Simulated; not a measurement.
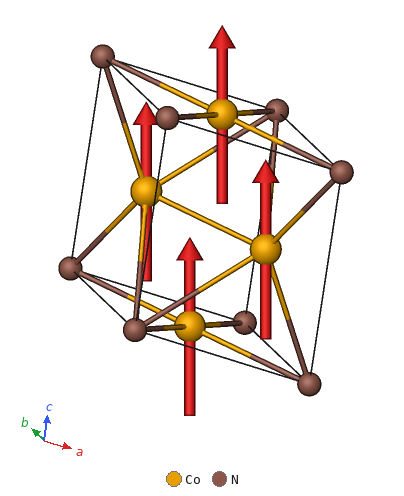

The crystal in a ball-and-stick representation, seen slightly off an axis. The frame is the cell (the run's own, in a reduced setting); atoms at its boundary are shown with their periodic copies. Arrows are the site magnetic moments above 0.25 μB (those induced on non-metal atoms are left out); longer means larger, and red and blue are up and down (without spin-orbit coupling the axis itself is arbitrary).

This is the state reached for Co$_{3}$N. Method used: DFT PBE, scalar-relativistic, plane waves, PAW. It ran with 420 eV cutoff, k-points about 0.14 Å⁻¹ apart, Gaussian smearing of 0.1 eV, collinear spins.

> Describe the spin arrangement.

Ferromagnetic (within this cell). Site moments: 3 Co +1.9 μB. The net spin moment of the whole cell is 5.9 μB.

Provenance: a textbook structure type filled with these elements (whether it is the usual form wasn't checked). The structure drawn was relaxed with DFT PBE, scalar-relativistic, plane waves, PAW.

The PBE cell relaxation behind this (4 atoms in its input) took 20 min (wall time) on one thread of AMD EPYC 7R43 (Zen 3), with a peak memory of 1.6 GiB. The host was shared, and the program was a development build.
